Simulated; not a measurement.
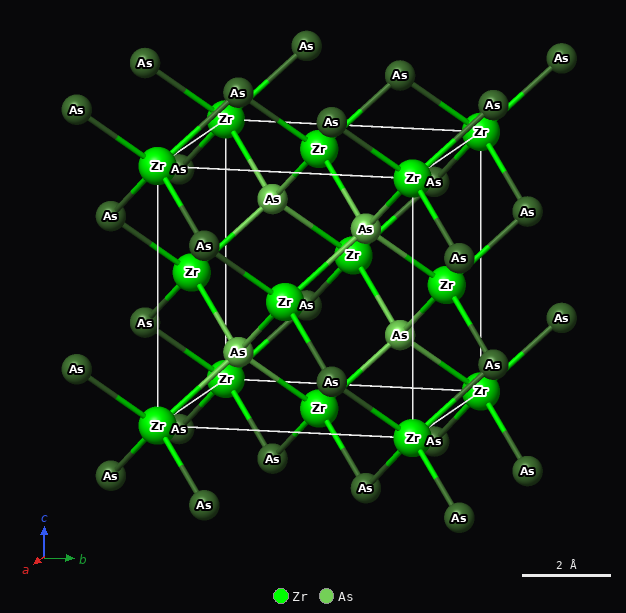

View slightly off an axis, drawn as a ball-and-stick model. Lines trace the edges of the conventional unit cell. The bonded neighbours beyond the faces are included, in fainter colours.

ZrAs, zinc blende (sphalerite type), space group F-43m (No. 216), a = 6.058 Å, b = 6.058 Å, c = 6.058 Å, α = 90.00°, β = 90.00°, γ = 90.00°. Source of the structure: a structure type filled with these elements by a generator (whether the compound takes this form wasn't checked). Earlier steps of the study may have refined or changed the cell and positions. It went into a calculation with the program.

This one geometry was computed with an electronic-structure code (DFT, plane waves, PAW) at five levels of theory: PBE, PBE with spin-orbit coupling, PBEsol, r2SCAN and LDA.

Question: Which level gives the highest pressure at this volume, and what does that say about its equilibrium volume?

Answer: Highest: PBE (0.0 GPa) and PBE with spin-orbit coupling (0.0 GPa), which points to the largest equilibrium volume. Lowest, with the smallest volume: LDA (-4.5 GPa). Levels within 0.5 GPa of each other can't be told apart.

Question: How does the band gap change with the level of theory?

Answer: All levels give a metal.

Question: Collect the results in a table.

Answer:
| level | cutoff (eV) | k-mesh of the run's cell | gap (eV) | pressure (GPa) |
| --- | --- | --- | --- | --- |
| PBE | 420 | 10×10×10 | metal | 0.0 |
| PBE with spin-orbit coupling | 420 | 10×10×10 | metal | 0.0 |
| PBEsol | 420 | 10×10×10 | metal | -2.7 |
| r2SCAN | 500 | 10×10×10 | metal | -0.8 |
| LDA | 420 | 10×10×10 | metal | -4.5 |

Gaps are taken on the k-mesh, the band path or extra points of each run.

Wall-clock times with 2 atoms in the input: LDA single point, 2.2 s; PBEsol single point, 2.3 s; r2SCAN single point, 7.2 s; PBE single point with spin-orbit coupling, 14 s; PBE single point, 18 s. They ran on 2 threads of Arm Neoverse V2. Launch command: `dft run input.yaml --threads 2 --pin off --max-ram 2662MiB --backend cpu --events-out ev --progress --plain --runs-dir out`. The times give a sense of scale, and aren't a controlled comparison. The hosts were shared with other jobs. The program was a development build.
